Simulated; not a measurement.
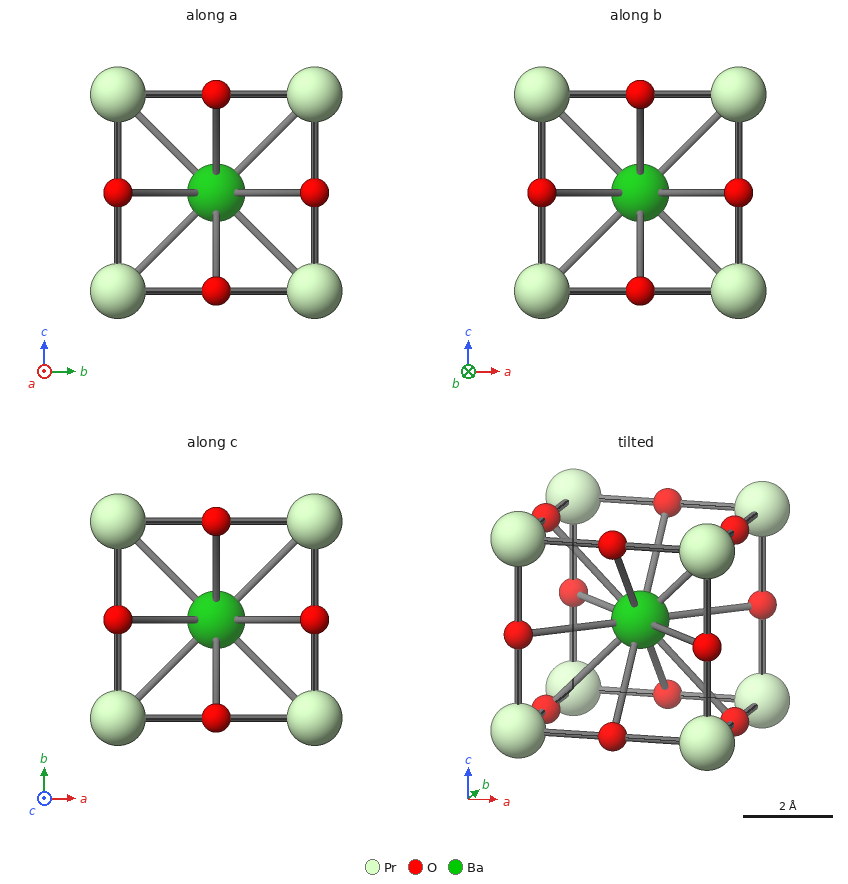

Ball-and-stick drawing of the structure, looking along the a axis, along the b axis, along the c axis and slightly off an axis. The conventional unit cell is outlined; an atom on or near a face, edge or corner is repeated at each equivalent position.

Lattice parameters: a = 4.4648 Å, b = 4.4648 Å, c = 4.4648 Å, α = 90.000°, β = 90.000°, γ = 90.000°.

Convert the drawing into a CIF with its space group and independent sites.

Answer.
```cif
data_structure
_symmetry_space_group_name_H-M 'P m -3 m'
_symmetry_Int_Tables_number 221
_cell_length_a 4.4648
_cell_length_b 4.4648
_cell_length_c 4.4648
_cell_angle_alpha 90.000
_cell_angle_beta 90.000
_cell_angle_gamma 90.000
_cell_volume 89.00
loop_
_atom_site_label
_atom_site_type_symbol
_atom_site_symmetry_multiplicity
_atom_site_Wyckoff_symbol
_atom_site_fract_x
_atom_site_fract_y
_atom_site_fract_z
_atom_site_occupancy
Pr1 Pr 1 a 0.0000 0.0000 0.0000 1
O1 O 3 d 0.5000 0.0000 0.0000 1
Ba1 Ba 1 b 0.5000 0.5000 0.5000 1
```

The structure is a generated cell, made by putting these elements into a known structure type (the compound may or may not exist in this form); no relaxation was done. It went into a calculation with the program.

Cost: the run behind this (5 atoms in its input) needed 41 s on one thread (processor not recorded). The program was a development build.
